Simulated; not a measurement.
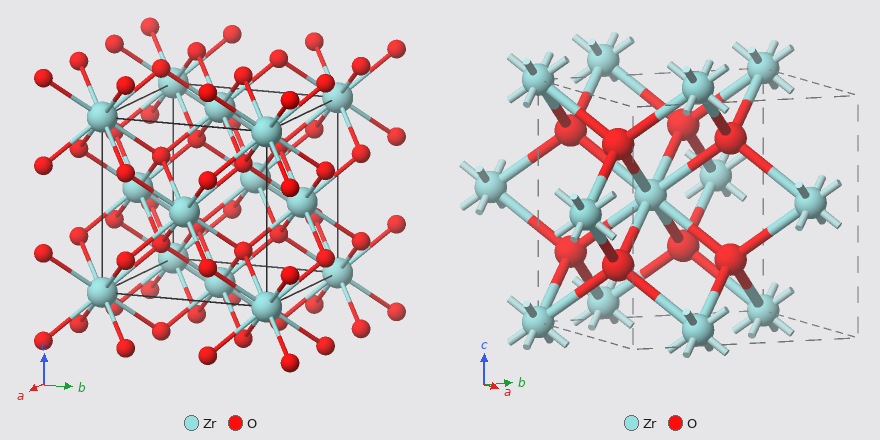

Left: the structure. Right: its underlying net. Nodes are coloured by element. Edges to nodes outside the piece are drawn as stubs.

System ZrO2 (space group Fm-3m, No. 225); source of the atomic positions: the input geometry of an electronic-structure calculation (not necessarily at equilibrium); the starting structure was generated, so it need not be a known form of this composition.

Bonds are taken as O–Zr below 2.5 Å; no other contact counts. Atoms with one bond or none are removed and atoms with two bonds are replaced by edges, until no such atom is left.

The result is a binodal (4,8)-connected, three-periodic net: O is a 4-connected node; Zr is an 8-connected node, in the ratio 2:1. It is the flu net, known from fluorite. It is a single net, without interpenetration.

```csv
node,links,point symbol,coordination sequence
O,4,4⁶,4 22 24 82 64 182
Zr,8,4¹²·6¹²·8⁴,8 12 48 42 128 92
```

Time and hardware: the calculation behind this (3 atoms in its input) needed 3.2 s of wall time on 2 threads of Arm Neoverse V2. The host was shared with other jobs. The program was a development build.
